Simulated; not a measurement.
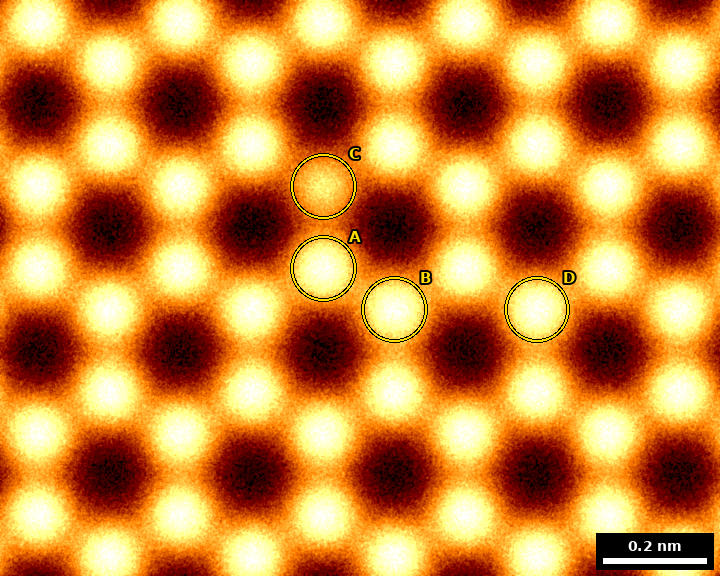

Dark-field STEM-like image of Mo (P6_3/mmc, No. 194) along [001]. Simulation: incoherent imaging, intensity Z^1.7 per atom, probe width 1.10 Å, thin sample. The probe carries 25 % of its weight in a tail 2.5 times as wide. The display is stretched by a gamma of 0.65; percentages refer to the linear signal. Shot noise was added.

The sample is 3 repeats (14.8 Å) thick. One point defect was put into the perfect crystal, without relaxing the atoms around it. Brightness is counted from the darkest point of the image. Host structure: coordinates from a relaxation with the program, DFT, RPBE, plane waves (420 eV) with PAW, scalar-relativistic; the starting structure was generated, so it need not be a known form of this composition.

### Which ringed column holds the defect, and does it scatter more or less than its equals?

C; it scatters less. The column holds 3 atoms (Mo) through the sample, and one Mo atom is missing, so its peak drops to about 65 % of that of its equals.

Run time: the RPBE relaxation behind this (2 atoms in its input) took 9.5 s of wall time on 2 threads of Arm Neoverse V1. The host was shared, and the program was a development build.
